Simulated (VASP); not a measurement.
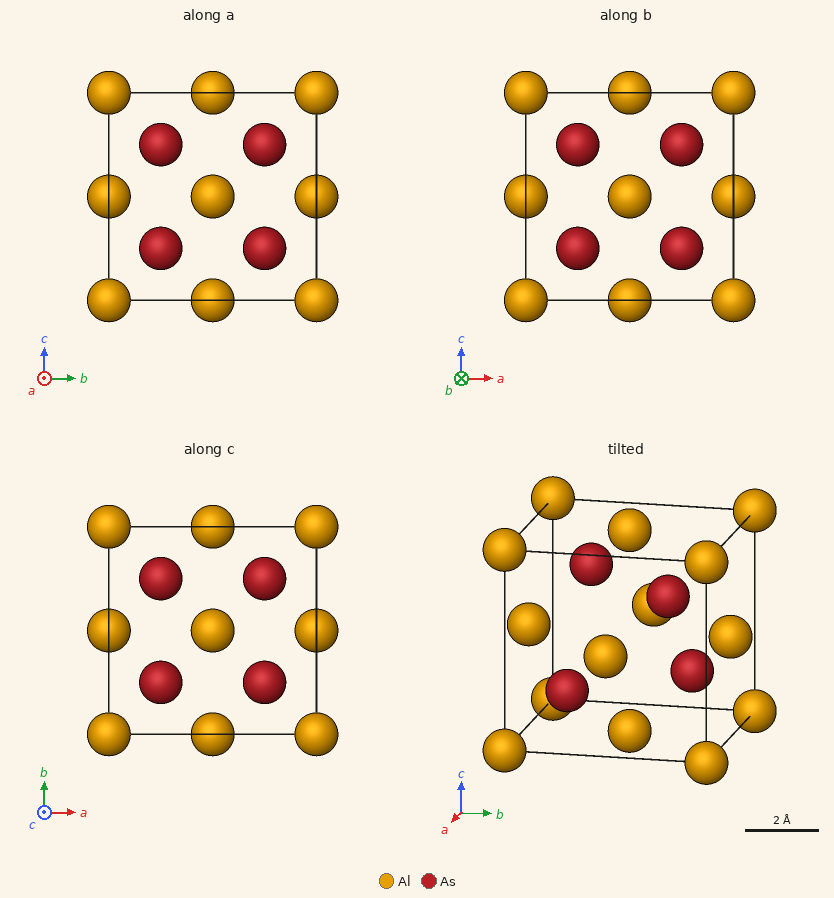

View along the a axis, along the b axis, along the c axis and slightly off an axis, drawn as a spheres-only model. Atoms at the boundary of the conventional unit cell (the box) are drawn once for each face, edge or corner they touch.

Lattice parameters: a = 5.7334 Å, b = 5.7334 Å, c = 5.7334 Å, α = 90.000°, β = 90.000°, γ = 90.000°.

Q: Set out the cell and atoms as a CIF in P1 with every atom of the cell.

A:
```cif
data_structure
_symmetry_space_group_name_H-M 'P 1'
_symmetry_Int_Tables_number 1
_cell_length_a 5.7334
_cell_length_b 5.7334
_cell_length_c 5.7334
_cell_angle_alpha 90.000
_cell_angle_beta 90.000
_cell_angle_gamma 90.000
_cell_volume 188.46
loop_
_atom_site_label
_atom_site_type_symbol
_atom_site_fract_x
_atom_site_fract_y
_atom_site_fract_z
_atom_site_occupancy
Al1 Al 0.0000 0.0000 0.0000 1
As1 As 0.2500 0.2500 0.7500 1
Al2 Al 0.0000 0.5000 0.5000 1
As2 As 0.2500 0.7500 0.2500 1
Al3 Al 0.5000 0.0000 0.5000 1
As3 As 0.7500 0.2500 0.2500 1
Al4 Al 0.5000 0.5000 0.0000 1
As4 As 0.7500 0.7500 0.7500 1
```

The model was built from a structure type filled with these elements by a generator (whether the compound takes this form wasn't checked). The geometry is the end of a relaxation with DFT, PBE, plane waves, PAW in VASP 6.6.1.

Run time: the PBE relaxation behind this (2 atoms in its input) needed 6.8 s (wall time) on one MPI rank of Intel Xeon 6975P-C. Launch command: `mpirun -np 1 vasp_std`. The host was shared with other jobs.
